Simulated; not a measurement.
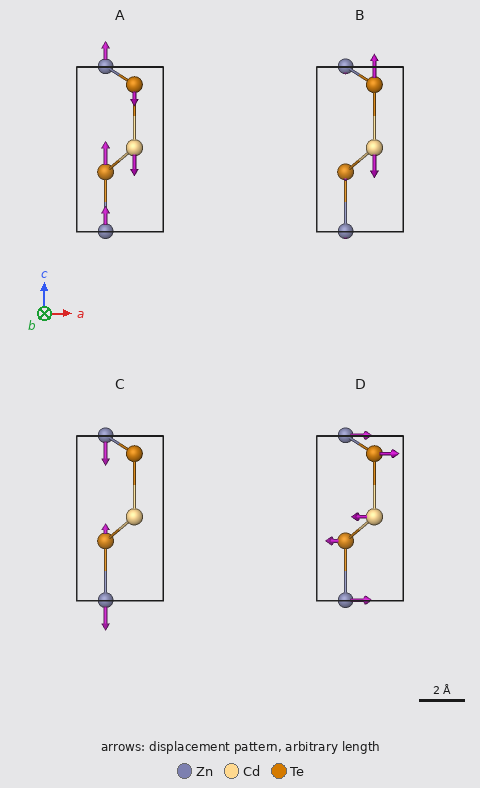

Four optical modes of crystalline ZnCdTe2 (a generated structure) at the zone centre, in no order (one member of each degenerate set). Displacements are drawn as purple arrows; their common scale and sign are arbitrary. The picture is a ball-and-stick view of the cell of the calculation, seen along the b axis.

Level of theory: DFT PBE, scalar-relativistic, plane waves, PAW. (plane-wave cutoff 420 eV; k-point mesh 6 × 6 × 4; occupations fixed; no spin polarisation)

Frequencies are those without the non-analytic (LO–TO) term.

**Rank the modes by frequency, softest first.**

D (33 cm⁻¹), A (118 cm⁻¹), B (139 cm⁻¹), C (163 cm⁻¹). D, E: The Zn and Te (1c) sublattices move against the Cd and Te (1b) sublattices, along a; it mainly bends the Te–Zn, Cd–Te bonds; the kinetic energy is shared as Te 54 %, Cd 25 %, Zn 21 %. A, A₁: The Te (1b) and Zn sublattices move against the Cd and Te (1c) sublattices, along c; the kinetic energy is shared as Te 58 %, Cd 29 %, Zn 13 %. B, A₁: The Te (1c) sublattice moves against the Cd and Te (1b) and Zn sublattices, along c; it stretches the Cd–Te bonds (2.85 Å); the kinetic energy is shared as Te 55 %, Cd 45 %. C, A₁: The Cd and Te (1c) atoms hardly move; the Zn sublattice moves against the Te (1b) sublattice, along c; it stretches the shortest Te–Zn bonds (2.68 Å); the kinetic energy is shared as Zn 72 %, Te 28 %.

Run time: the PBE phonon run behind this needed 16 min on one thread of Intel Xeon at 2.7 GHz, with a peak memory of 1.9 GiB. Launch command: `dft run input.yaml --threads 1 --pin off --max-ram 2560MiB --backend cpu --events-out ev --progress --plain --runs-dir out`. The host was shared, and the program was a development build.
